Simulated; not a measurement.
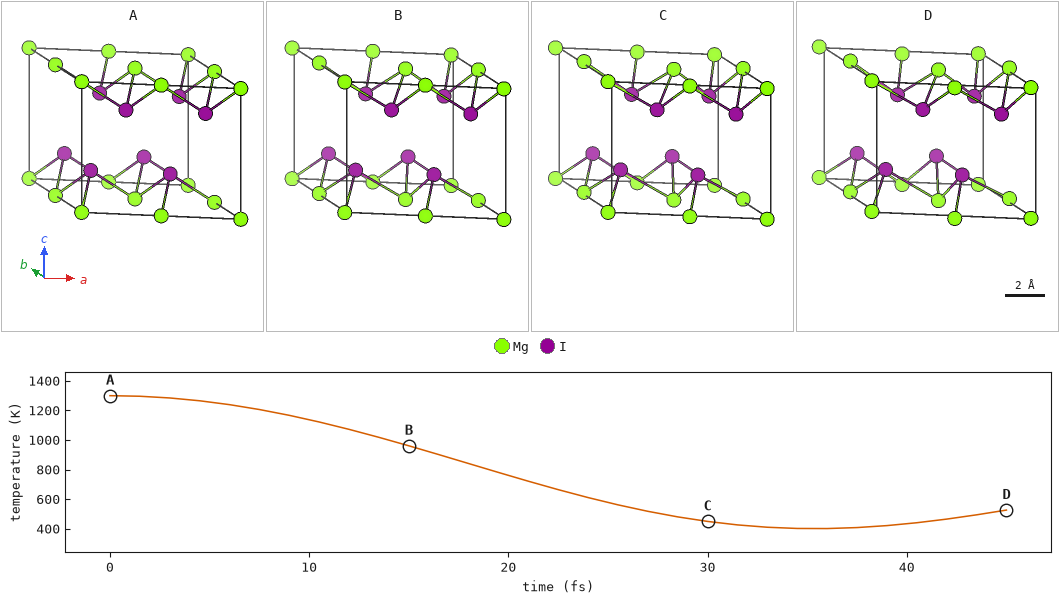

A Born-Oppenheimer molecular dynamics run of a 12-atom cell of MgI$_{2}$ (built on the 1T (CdI2) bulk type), 45 fs long. Frames (A at 0 fs, B at 15 fs, C at 30 fs, D at 45 fs) and the history of the run. Style: ball-and-stick. Shown: the simulation cell, slightly off an axis. Bonds to atoms that aren't drawn are left out.

Level of theory: DFT, PBEsol, plane waves, PAW. Set-up: plane-wave cutoff 420 eV; k-point mesh 3 × 3 × 2; Fermi-Dirac smearing 0.112 eV; constant energy (NVE); velocities drawn for 1300 K; time step 1.5 fs.

**Describe the run.**

Root-mean-square distances from the starting positions over the second half, with the common drift of all atoms taken out: Mg 0.33 Å, I 0.12 Å. The run lasts only 45 fs, too short to tell vibration from diffusion. The mean temperature in the second half is 480 K (standard deviation 76 K). The first frame carries almost no forces, so kinetic energy first flows into potential energy: the temperature drops from 1300 to 401 K within 36 fs, and without a thermostat its mean stays below the start. The potential energy in the second half lies on average 97.2 meV per atom above the first frame. The total energy stays between 0 and 0.11 meV per atom of its start. A straight-line fit has a slope that amounts to +0.12 meV per atom over 45 fs (0.1 % of the mean kinetic energy), its mean offset in the second half is 0.1 %, and the ripple about the line is under 0.1 % of the kinetic energy's fluctuation. With a drift under 2 % and a ripple under 7 %, the integration is accurate.

Limits of the set-up: without a dispersion correction the spacing of layers or molecules that only dispersion holds together is unreliable.

Timing: the PBEsol dynamics run behind this (12 atoms in its input) needed 3 min (wall time) on 4 threads of Arm Neoverse V2, with a peak memory of 1.5 GiB. Command: `dft run input.yaml --threads 4 --pin off --max-ram 3686MiB --backend cpu --events-out ev --progress --plain --runs-dir out`. The host was shared, and the program was a development build.
